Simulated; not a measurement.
System: Rb, space group Fm-3m (No. 225).

The given structure:
```
Rb
1.0
     0.00000    3.69695    3.69695
     3.69695    0.00000    3.69695
     3.69695    3.69695    0.00000
Rb
1
Direct
  0.00000 0.00000 0.00000
```

Calculation: plane-wave DFT, scalar-relativistic PAW made under PBE with cores redone for the functional, no dispersion; the given relaxed cell is scaled uniformly, energy at zero smearing counts from the unscaled cell, pressure at the given Fermi-Dirac smearing is positive in compression. Level: RPBE, no spin polarisation.

- wave cutoff: 420 eV
- smearing width: 0.1 eV
- k mesh: 8×8×8

V(given) is 101.06 Å³/atom; the printed pressures vanish at a volume slightly off the minimum of the energy fit, as a finite basis (Pulay stress) and smearing make them.

Describe the result: the energy change per atom and pressure against V/V(given). The V/V(given) takes the values 0.88, 0.92, 0.96, 1.00, 1.04, 1.08, 1.12.

A third-order Birch–Murnaghan fit gives V0 = 101.08 Å³/atom, B0 = 2.35 GPa and B′ = 3.8. The energy change per atom is 13.13 meV at V/V(given) 0.88 and 8.88 meV at 1.12; the lowest computed point is at V/V(given) 1.00 (0.00 meV), in a single well. The pressure falls from 0.39 GPa at V/V(given) 0.88 to −0.21 GPa at 1.12, and changes sign near 1.00.

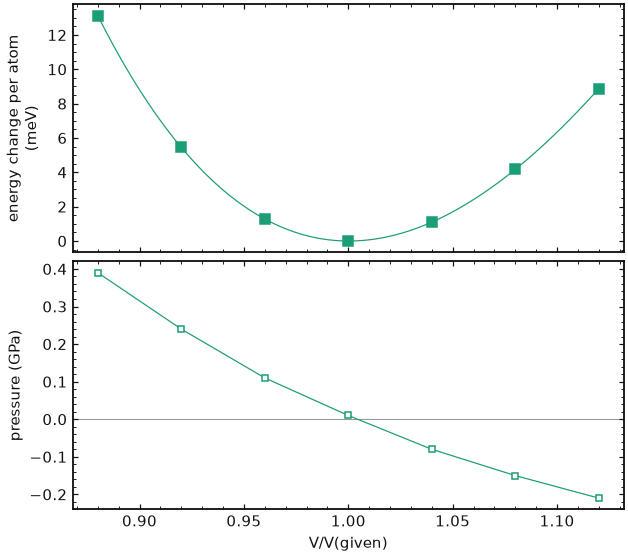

Time and hardware: 7 timed runs behind this (RPBE equation of state) needed 1.1 to 1.7 s of wall time each (median 1.3 s), on 2 threads of Intel Xeon Platinum 8488C (Sapphire Rapids). Launch command: `dft run input.yaml --threads 2 --pin off --max-ram 5120MiB --backend cpu --events-out ev --progress --plain --runs-dir out`. The hosts were shared, so the times are rough. The program was a development build.
